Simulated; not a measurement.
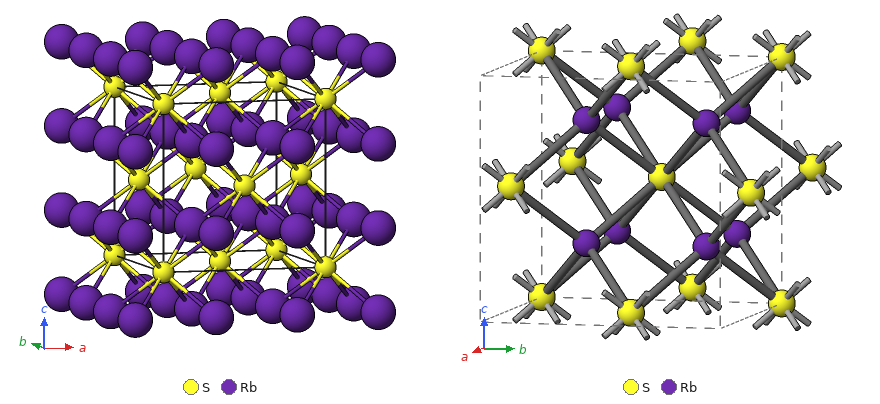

Left: the structure. Right: its underlying net. Nodes are coloured by element. Edges to nodes outside the piece are drawn as stubs.

System Rb₂S (space group Fm-3m, No. 225); source of the atomic positions: coordinates from a relaxation with DFT, LDA, plane waves, PAW; the starting structure was generated, so it need not be a known form of this composition.

Bonds are taken as Rb–S below 3.7 Å. Atoms with one bond or none are removed and atoms with two bonds are replaced by edges, until no such atom is left.

The result is a binodal (4,8)-connected, three-periodic net: Rb is a 4-connected node; S is an 8-connected node, in the ratio 2:1. It is the flu net, known from fluorite. It is a single net, without interpenetration.

```
node  links  point symbol              coordination sequence
  Rb      4            4⁶  4 22 24 82 64 182 124 322 204 502
   S      8    4¹²·6¹²·8⁴  8 12 48 42 128 92 248 162 408 252
```

Cost: the LDA relaxation behind this (3 atoms in its input) took 5.8 s on 2 threads of Intel Xeon Platinum 8375C (Ice Lake). The host was shared, so the time is rough. The program was a development build.
